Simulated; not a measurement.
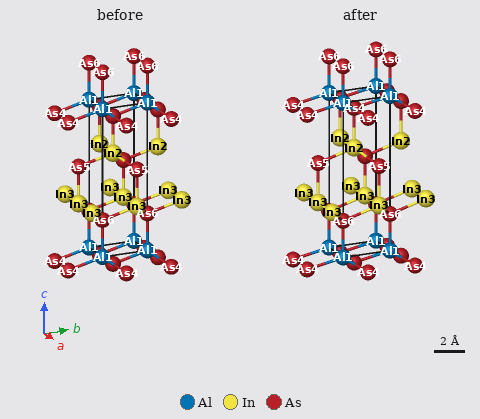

The structure of crystalline AlIn$_{2}$As$_{3}$ (a generated structure, set up in P3m1) before (left) and after (right) a relaxation, at one scale.

The picture is a ball-and-stick view of the cell of the calculation, seen slightly off an axis.

The calculation used DFT, PBE, plane waves, PAW.

The input:
```yaml
crystal:
  lattice:
    - [4.0806866122, 0.0, 0.0]
    - [-2.0403433061, 3.533978271, 0.0]
    - [0.0, 0.0, 9.9956]
  atoms:
    - { symbol: Al, position: [0.0, 0.0, 0.0] }
    - { symbol: In, position: [0.6666666667, 0.3333333333, 0.6666666667] }
    - { symbol: In, position: [0.3333333333, 0.6666666667, 0.3333333333] }
    - { symbol: As, position: [0.6666666667, 0.3333333333, 0.9166666667] }
    - { symbol: As, position: [0.3333333333, 0.6666666667, 0.5833333333] }
    - { symbol: As, position: [0.0, 0.0, 0.25] }
kpoints:
  mp_grid: { grid: [6, 6, 2] }
hamiltonian:
  xc: pbe
scf:
  occupations: { method: fermi_dirac, width: 0.02 }
relax:
  f_tol: 0.005
  cell: {}
```

Launched with:
```bash
dft run input.yaml --threads 2 --pin off --max-ram 29491MiB --backend cpu --events-out ev --progress --plain --runs-dir out
```

What changed between the two?

Over 5 accepted moves (6 points after the start) the energy falls by 130 meV per atom. Largest force component: 1.5 eV/Å at the start, 0.0017 eV/Å at the end. The pressure goes from 10.48 to 0.02 GPa. At 1 point the geometry stayed and the basis and grid were re-selected for the new cell (energy shift of 0.9 meV per atom at most each time). The largest moves relative to the cell, 0.14 Å, are those of As4 and As6. As4 goes along +c. By element the largest moves are As 0.14 Å, In 0.08 Å. Al stays in place. The drawn cell changes as follows: a = b 4.081 → 4.265 Å (+4.5 %), c 9.996 → 10.455 Å (+4.6 %); the volume changes by +14.2 %. Among the contacts that change: In2–As4 2.499 → 2.682 Å, In3–As5 2.499 → 2.662 Å, In2–As5 2.499 → 2.642 Å, Al1–As4 2.499 → 2.567 Å. Among the angles between lasting bonds that change: As4–Al1–As6 109.5° → 106.4°, Al1–As4–In2 109.5° → 106.4°, As4–Al1–As4 109.5° → 112.4°. The space group stays P3m1 (No. 156). Cost: 17 s on 2 threads of AMD EPYC 7R13 Processor (Zen 3), on a shared host, peak memory 0.59 GiB.
